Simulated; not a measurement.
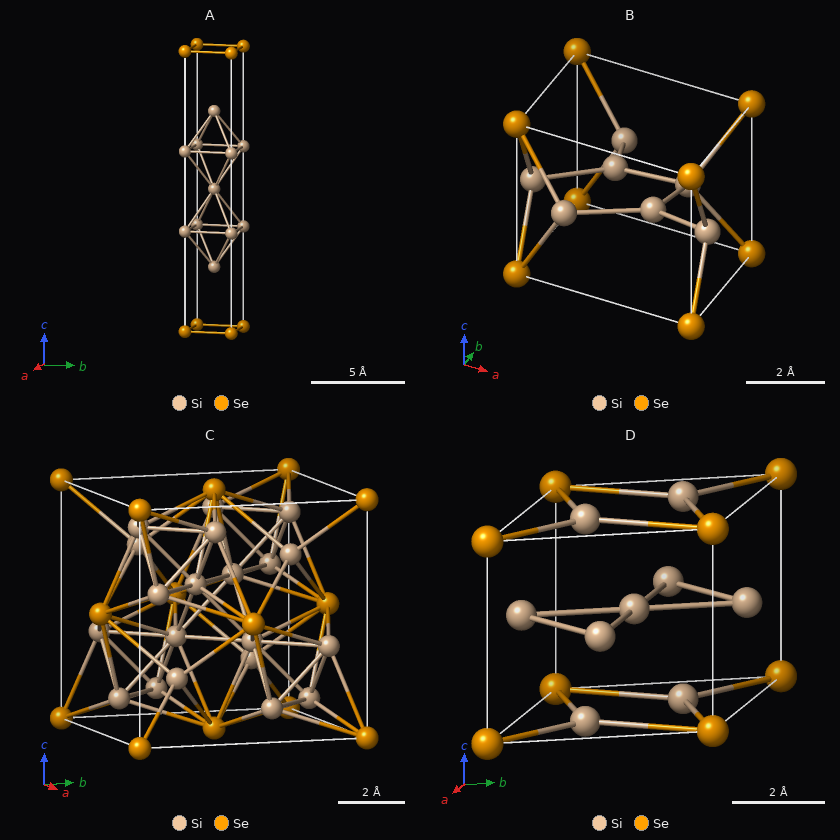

Four structures of Si5Se, each relaxed to rest (conventional cells in solid outline, small ones repeated, each panel with its own scale). Method: DFT PBE, scalar-relativistic, plane waves, PAW, without spin polarisation.

What are the structures shown?

A: 6 atoms a cell on a primitive tetragonal lattice, P4/mmm; B: 6 atoms a cell on a primitive hexagonal lattice, P-62m; C: 24 atoms a cell on a face-centred cubic lattice, F-43m; D: CaCu₅ type, P6/mmm.

Rank them by energy, lowest first.

A, then D (+53 meV/atom), B (+64 meV/atom) and C (+122 meV/atom), energies at zero smearing.

Collect the results in a table.

| panel | structure | E − E(lowest) (meV/atom) | volume (Å³/atom) | gap (eV) |
| --- | --- | --- | --- | --- |
| A | P4/mmm | 0 | 17.3 | metal |
| D | P6/mmm | 53 | 16.8 | metal |
| B | P-62m | 64 | 22.9 | metal |
| C | F-43m | 122 | 16.4 | metal |

Some of these may be structure types tried for this composition rather than known phases, and the most stable form need not be among them. Gaps are taken on the k-mesh, the band path or extra points of each run.

Cost: 4 timed runs behind this (PBE cell relaxation; inputs of 6 atoms) took 27 s to 6.1 min of wall time each, on one thread of Arm Neoverse V2. Launch command: `dft run input.yaml --threads 1 --pin off --max-ram 2560MiB --backend cpu --events-out ev --progress --plain --runs-dir out`. The hosts were shared, and the program was a development build.
